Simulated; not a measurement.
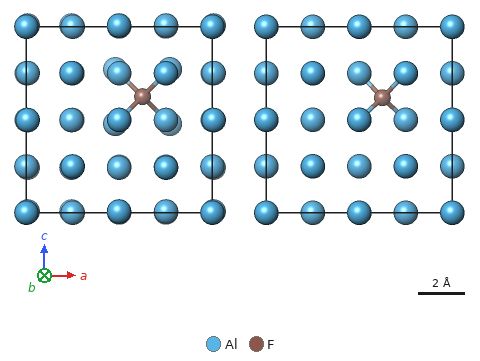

Two geometries of a defect cell of composition Al$_{32}$F, drawn at one scale. One is the start of a relaxation, the other its converged end. Style: ball-and-stick. Shown: the cell of the calculation (origin shifted), along the b axis.

Method: DFT PBE, scalar-relativistic, plane waves, PAW. (plane-wave cutoff 420 eV; k-point mesh 2 × 2 × 2; occupations gaussian; smearing width 0.15 eV; no spin polarisation; atoms relaxed in a fixed cell; force threshold 0.03 eV/Å; at most 60 steps)

Which of the two is the end point?

The left one is the relaxed one. It is an interstitial F in fcc Al. The run prepares an end point of a later path (interstitial hop) calculation, from a guessed geometry. The energy falls by 2.660 eV per cell of the calculation in 5 geometry steps. The largest force component goes from 3.2 to 0.0028 eV/Å. The largest moves, 0.30 Å, are those of Al atoms. Largest moves by element: Al 0.30 Å, F 0.05 Å. The cell doesn't change. Some distances before and after: Al–F 1.724 → 2.055 Å, Al–F 1.775 → 2.057 Å. Among the angles between lasting bonds that change: Al–F–Al 112.3° → 109.6°, Al–F–Al 106.8° → 109.4°.

Limits of the set-up: the cell has an odd number of electrons but was run without spin polarisation; the k-point mesh is coarse for a cell with partly filled bands; the periodic images lie only 8.1 Å apart, so the values are limited by the cell's size.

The PBE relaxation behind this (33 atoms in its input) took 46 s on 2 threads of Intel Xeon Platinum 8375C (Ice Lake), with a peak memory of 1.1 GiB. Command: `dft run input.yaml --threads 2 --pin off --max-ram 5120MiB --backend cpu --events-out ev --progress --plain --runs-dir out`. The host was shared, so the time is rough. The program was a development build.
